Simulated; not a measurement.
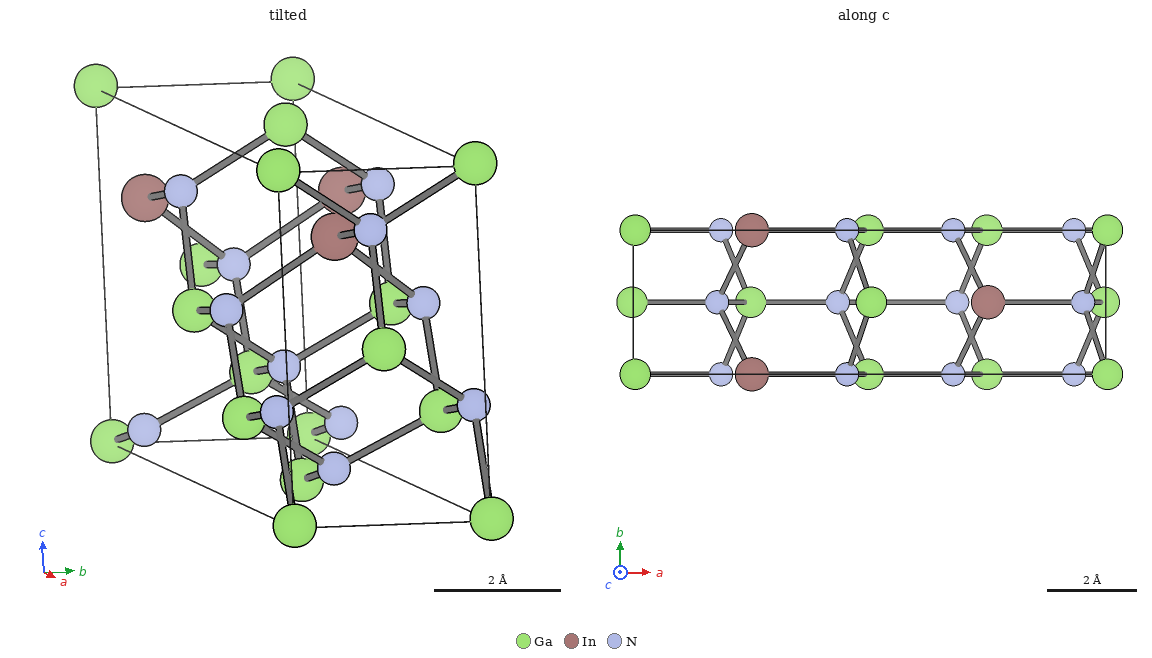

An orthographic ball-and-stick view of the structure, slightly off an axis and along the c axis. The parallelepiped is the conventional unit cell.

InGa3N4, space group Cm (No. 8), a = 10.843 Å, b = 3.260 Å, c = 5.677 Å, α = 90.00°, β = 99.90°, γ = 90.00°. Starting structure: a structure type filled with these elements by a generator (whether the compound takes this form wasn't checked). Earlier steps of the study, as a rule a relaxation of our own, may have changed the cell and positions, so they can lie some per cent off the listed ones. It was run through an electronic-structure code as a DFT input.

This one geometry was computed with an electronic-structure code (DFT, plane waves, PAW) at five levels of theory: PBE0, HSE06, r2SCAN, PBE with spin-orbit coupling and PBE. It was relaxed beforehand with r2SCAN.

### Which level gives the highest pressure at this volume, and what does that say about its equilibrium volume?

Highest: PBE with spin-orbit coupling (5.4 GPa) and PBE (5.5 GPa), which points to the largest equilibrium volume. Lowest, with the smallest volume: PBE0 (-0.7 GPa) and HSE06 (-0.5 GPa). Levels within 0.5 GPa of each other can't be told apart.

### How does the band gap change with the level of theory?

PBE: a gap of 0.87 eV, direct; PBE with spin-orbit coupling: a gap of 0.87 eV, direct; r2SCAN: a gap of 1.22 eV, direct; HSE06: a gap of 2.00 eV, direct; PBE0: a gap of 2.66 eV, direct.

### Collect the results in a table.

| level | cutoff (eV) | k-mesh of the run's cell | gap (eV) | pressure (GPa) |
| --- | --- | --- | --- | --- |
| PBE0 | 420 | 6×6×4 | 2.66 | -0.7 |
| HSE06 | 420 | 6×6×4 | 2.00 | -0.5 |
| r2SCAN | 500 | 8×8×6 | 1.22 | 0.0 |
| PBE with spin-orbit coupling | 420 | 8×8×6 | 0.87 | 5.4 |
| PBE | 420 | 8×8×6 | 0.87 | 5.5 |

Gaps are taken on the k-mesh, the band path or extra points of each run.

Cost: 5 timed runs behind this (inputs of 8 atoms) took 32 s to 11 min of wall time each (median 2.6 min), on 4 threads of Intel Xeon at 2.5 GHz (Skylake/Cascade Lake). Among them: PBE band structure, 32 s; r2SCAN single point, 47 s; HSE06 single point, 11 min; PBE0 single point, 11 min. Launch command: `dft run input.yaml --threads 4 --pin off --max-ram 6451MiB --backend cpu --events-out ev --progress --plain --runs-dir out`. This isn't a like-for-like benchmark. The hosts were shared, and the program was a development build.
